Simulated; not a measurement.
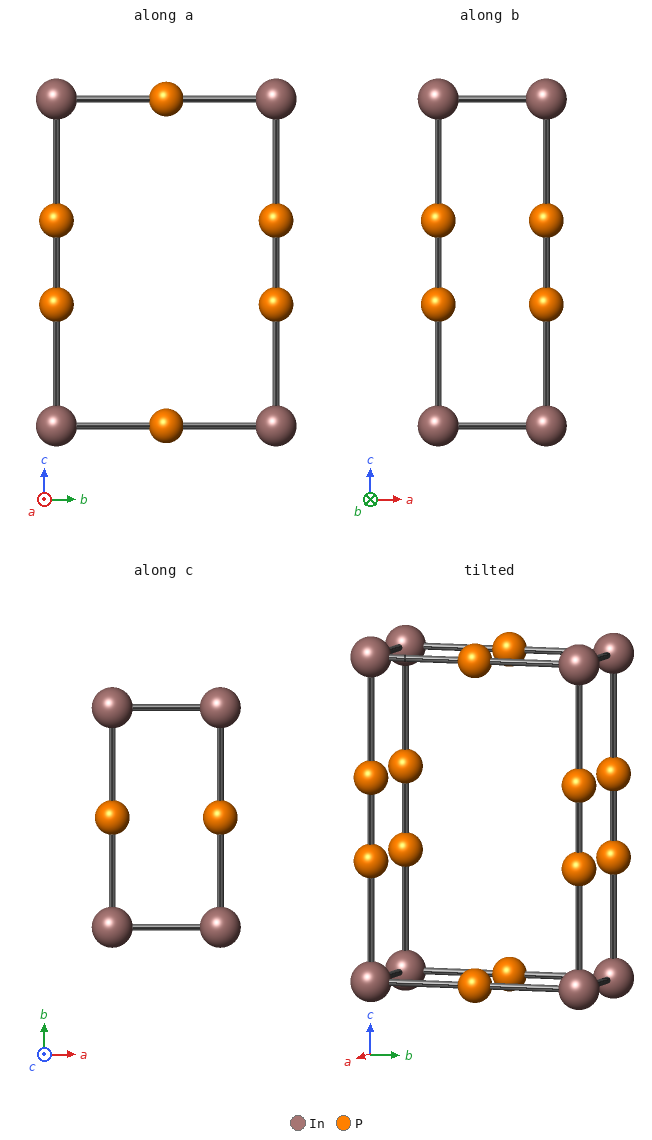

The crystal in a ball-and-stick representation, seen along the a axis, along the b axis, along the c axis and slightly off an axis. The conventional unit cell is drawn as a box.

Lattice parameters: a = 2.639 Å, b = 5.363 Å, c = 7.982 Å, α = 90.00°, β = 90.00°, γ = 90.00°.

Give the structure in the form of a table of Wyckoff sites, with free fractional coordinates to two decimals.

Answer. Space group Pmmm (No. 47).
```
atom  site     x     y     z
  In    1a  0.00  0.00  0.00
   P    1e  0.00  0.50  0.00
   P    2q  0.00  0.00  0.37
```

The initial geometry was a random cell made by a generator, so it need not be a real form of the compound. The picture shows the end point of a geometry optimisation with the program, DFT PBE, scalar-relativistic, plane waves, PAW.

The PBE cell relaxation behind this (4 atoms in its input) took 1.8 min of wall time on one thread of Intel Xeon Platinum 8488C (Sapphire Rapids), with a peak memory of 0.7 GiB. The host was shared, so the time is rough. The program was a development build.
